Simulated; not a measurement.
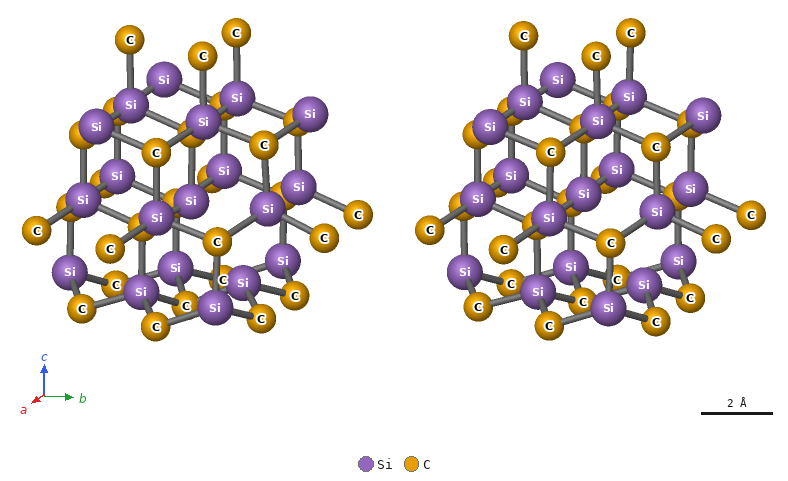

Two geometries of a defect cell of composition Si48C47, drawn at one scale. One is the start of a relaxation, the other its converged end. A ball-and-stick model of the atoms within 5.0 Å of the atom that moves most (axes of the cell of the calculation (origin shifted)), seen slightly off an axis.

The calculation used DFT, PBEsol, PAW, plane waves. Settings: plane-wave cutoff 420 eV; k-point mesh 1 × 1 × 1; mesh shifted by (0.25, 0.25, 0.25); no spin polarisation; atoms relaxed in a fixed cell; force threshold 0.03 eV/Å; at most 80 steps.

Q: Which of the two is the end point?

A: The left one is the relaxed one. The largest move is that of a Si atom, 0.21 Å roughly along [0 1 −3]. By element the largest moves are Si 0.21 Å, C 0.15 Å. The lattice vectors keep their values. Near-neighbour distances that change, for instance: Si–Si 3.090 → 2.732 Å, C–Si 1.872 → 1.990 Å, C–Si 1.970 → 1.876 Å, C–Si 1.888 → 1.975 Å. Among the angles between lasting bonds that change: C–Si–C 109.9° → 102.7°, C–Si–C 108.5° → 113.9°, Si–C–Si 109.9° → 104.6°. The energy falls by 1.872 eV per cell of the calculation in 6 accepted moves (7 points after the start). Largest force component: 1.6 eV/Å at the start, 0.028 eV/Å at the end. The line search rejected the trial step at point 5 of the run, counted from 0.

Run time: the PBEsol relaxation behind this (95 atoms in its input) took 8 s (wall time) on one NVIDIA GB300 GPU, with 32 threads of Arm Neoverse V2. The command was `dft run in.yaml --threads 32 --pin off --max-ram 171000MiB --runs-dir r --events-out ev --progress --plain --backend cuda --devices 0,`. The host was shared, and the program was a development build.
